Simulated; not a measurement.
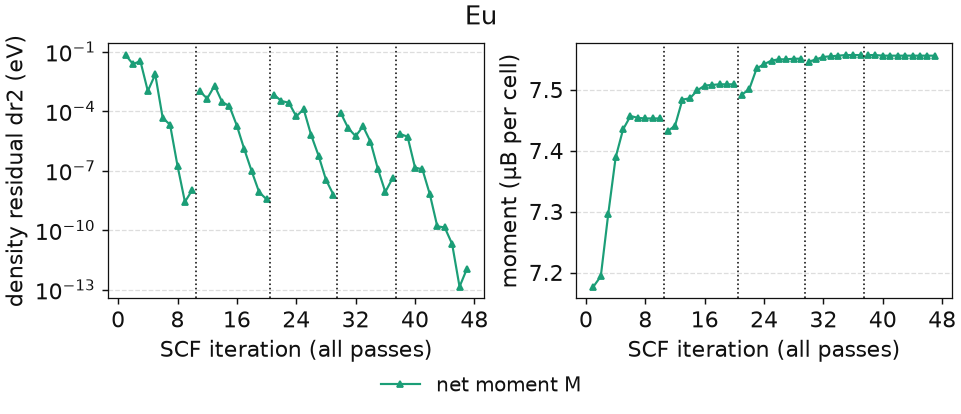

Figure. SCF iterations of a calculation: density residual dr2, magnetic moments. The run: Eu (Fm-3m, 1 atom in the cell), by the program, DFT, PBE, PAW with the program's default frozen-core files, scalar-relativistic; cutoff 420 eV, 12×12×12 k-mesh, Fermi–Dirac smearing of 0.03 eV, collinear spins. Each stretch between dotted lines is the SCF of one geometry step of a relaxation. dr2 is the charge part; the magnetisation has a residual of its own. Pass 5 re-solves the same geometry on a plane-wave basis chosen afresh for the new cell.

The run converged; it took 47 iterations in all. There are 5 passes, of 10, 10, 9, 8 and 10 iterations. In pass 1, the residual falls unevenly and jumps up by a factor of two or more twice on the way down. The relaxation met its thresholds. The residual starts near 0.07 and ends near 10⁻¹² eV. The net moment goes from 7.2 to 7.6 μB per cell.

Run time: the run behind this needed 15 s on one thread (processor not recorded). Command: `dft run input.yaml --threads 1 --pin off --max-ram 3072MiB --backend cpu --events-out ev --progress --plain --runs-dir out`. The program was a development build.
